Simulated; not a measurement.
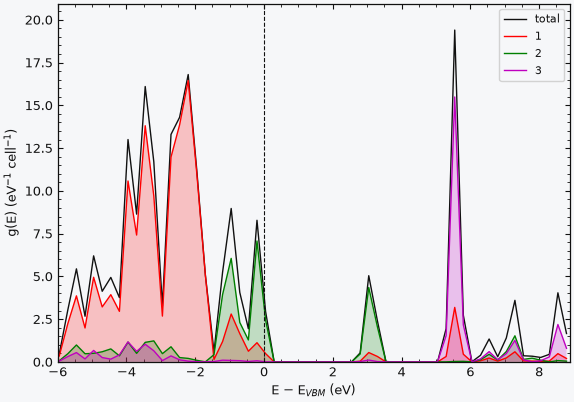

Density of states. Energies are counted from the top of the valence band. The partial curves are projected on Löwdin-orthogonalised atomic shells.

System: ZrNiF₆, space group Fm-3m (No. 225), 8 atoms in the cell.

Method: DFT with PBE, PAW plane waves, spin-orbit coupling, Ueff = 1.64 eV on Ni d, 4×4×4 k mesh, 420 eV cutoff, Gaussian smearing of 0.042 eV.

### The numbered curves are projections. Which is which? The candidates: F, Ni, Zr.

1 is F; 2 is Ni; 3 is Zr.

### Is there a gap at the Fermi level, and how wide?

There is a gap; over the k points computed it is 2.90 eV.

Gaps of Fe, Co and Ni magnets come out somewhat low on these PAW datasets. The run is magnetic, with a net spin moment of 2.0 μB a cell, so time reversal doesn't pair the spinor levels. The structure was built from a prototype or by substitution, so it need not be a known phase. The atoms aren't at rest in this cell (largest force 0.6 eV/Å), so the relaxed material can differ.

Time and hardware: the run behind this (8 atoms in its input) needed 2.1 min on 4 threads (processor not recorded). The program was a development build.
